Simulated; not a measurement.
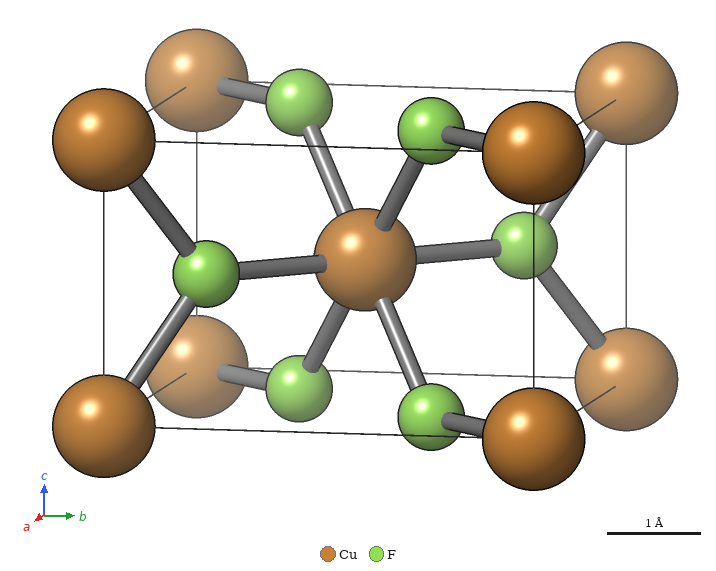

Shown here is a ball-and-stick view of the crystal, taken slightly off an axis. Atoms at the boundary of the simulation cell (the box) are drawn once for each face, edge or corner they touch.

```xyz
6
Lattice="4.7740 0.0000 0.0000 0.0000 4.7740 0.0000 0.0000 0.0000 3.1382" Properties=species:S:1:pos:R:3 pbc="T T T"
Cu    0.0000    0.0000    0.0000
Cu    2.3870    2.3870    1.5691
F     1.4513    1.4513    0.0000
F     3.3227    3.3227    0.0000
F     3.8383    0.9357    1.5691
F     0.9357    3.8383    1.5691
```

Level of theory and settings: DFT, PAW plane waves, PBE, a basis cut at 420 eV, k-mesh 5×5×8, Fermi-Dirac smearing of 0.1 eV, collinear spins. The state is ferromagnetic.

### How charged are the atoms, by the Bader scheme?

Cu +1.34 e; F -0.67 e.

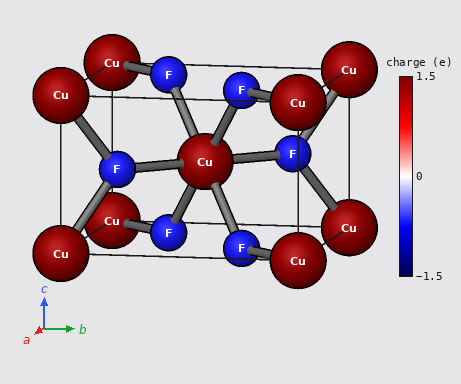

The atoms coloured by those charges.

The picture shows a generated cell, made by putting these elements into a known structure type (the compound may or may not exist in this form); the geometry isn't optimised. The program was used for an electronic-structure calculation on it.

Time and hardware: the run behind this (6 atoms in its input) needed 40 s of wall time on one thread (processor not recorded). The program was a development build.
